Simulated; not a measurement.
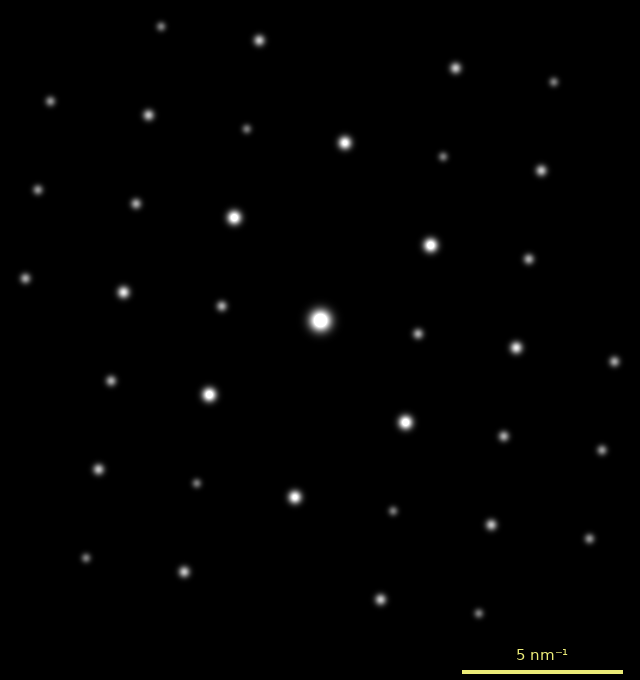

The pattern is a kinematic simulation for 200 kV electrons (no multiple scattering; isotropic B = 0.5 Å²).

It belongs to Ir, space group Cmcm (No. 63), a = 2.652 Å, b = 6.449 Å, c = 3.574 Å. Structure: the input geometry of an electronic-structure calculation (not necessarily at equilibrium); the starting structure was generated, so it need not be a known form of this composition.

```cif
data_structure
_symmetry_space_group_name_H-M 'Cmcm'
_symmetry_Int_Tables_number 63
_cell_length_a 2.6517
_cell_length_b 6.4492
_cell_length_c 3.5742
_cell_angle_alpha 90.000
_cell_angle_beta 90.000
_cell_angle_gamma 90.000
_cell_volume 61.12
loop_
_atom_site_label
_atom_site_type_symbol
_atom_site_symmetry_multiplicity
_atom_site_Wyckoff_symbol
_atom_site_fract_x
_atom_site_fract_y
_atom_site_fract_z
_atom_site_occupancy
Ir1 Ir 4 c 0.00000 0.35252 0.75000 1
```

> Which low-index zone axis gives this pattern?

The spots form a rectangular net whose two shortest vectors correspond to d = 3.57 Å and 3.22 Å, 90.0° apart. They index as 0 0 1 (itself extinct) and 0 2 0, so the zone axis is ±[100].

> Which reflections of this zone are missing, and why?

The lattice centring (C) removes all reflections that break h + k = 2n; a screw axis and a glide plane both extinguish reflections such as 0 0 1, 0 0 3. In a thicker crystal double diffraction can put intensity into those places emptied by glide planes or screw axes that lie on the net of the visible spots, but never into those emptied by centring.

> List the strongest reflections.

Strongest reflections with d > 1.07 Å, one of each family (|F|² from tabulated Gaussian fits of the electron scattering factors, times a small damping for the curvature of the Ewald sphere):

```csv
hkl,d (Å),I (strongest = 100)
0 2 1,2.394,100
0 0 2,1.787,66
0 4 0,1.612,38
0 2 3,1.118,21
0 4 2,1.197,19
0 4 1,1.470,13
```

Timing: the run behind this (2 atoms in its input) took 31 s (wall time) on 2 threads (processor not recorded). The program was a development build.
